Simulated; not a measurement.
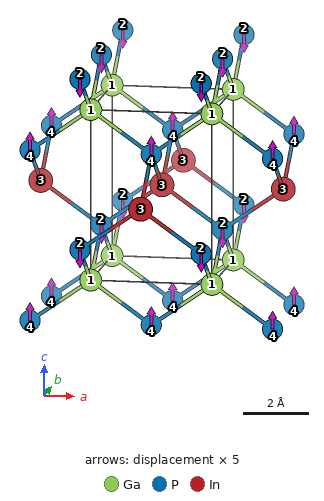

This is a relaxation of crystalline InGaP₂ (a generated structure, set up in P-4m2). The starting structure is drawn; purple arrows show the displacements (the part carried along by the change of the cell is left out), magnified 5 times.

The picture is a ball-and-stick view of the cell of the calculation, seen slightly off an axis.

These are results of an electronic-structure code, DFT, PBE, plane waves, PAW, not measurements. Settings: plane-wave cutoff 420 eV; k-point mesh 6 × 6 × 4; occupations fermi dirac; smearing width 0.02 eV; no spin polarisation; cell and atoms relaxed; force threshold 0.005 eV/Å.

> Atoms of which element are displaced furthest, and by how much?

Phosphorus: up to 0.12 Å, against 0.00 Å for indium.

> What did the optimiser do to the structure, and how much energy did it gain?

After 4 accepted moves (6 points after the start) the energy has fallen by 0.849 eV per cell of the calculation. Largest force component: 2.2 eV/Å at the start, 0.0019 eV/Å at the end. Pressure: 16.81 GPa at the start and 0.01 GPa at the end. At 2 points the geometry stayed and the basis and grid were re-selected for the new cell (energy shift of 5.5 meV per cell of the calculation at most each time). The largest moves relative to the cell, 0.12 Å, are those of P2 and P4. P4 goes along +c. In and Ga stay in place. The volume changes by +17.2 %, with a = b 3.845 → 4.044 Å (+5.2 %), c 5.437 → 5.760 Å (+5.9 %). Some distances before and after: In3–P4 2.354 → 2.554 Å, Ga1–P2 2.354 → 2.415 Å. Bond angles that change, for instance: In3–P4–In3 109.5° → 104.7°, P2–In3–P2 109.5° → 104.7°, Ga1–P4–Ga1 109.5° → 113.7°. The space group stays P-4m2 (No. 115). The run took 20 s on 2 threads of Arm Neoverse V1 (shared host), peak memory 0.37 GiB.
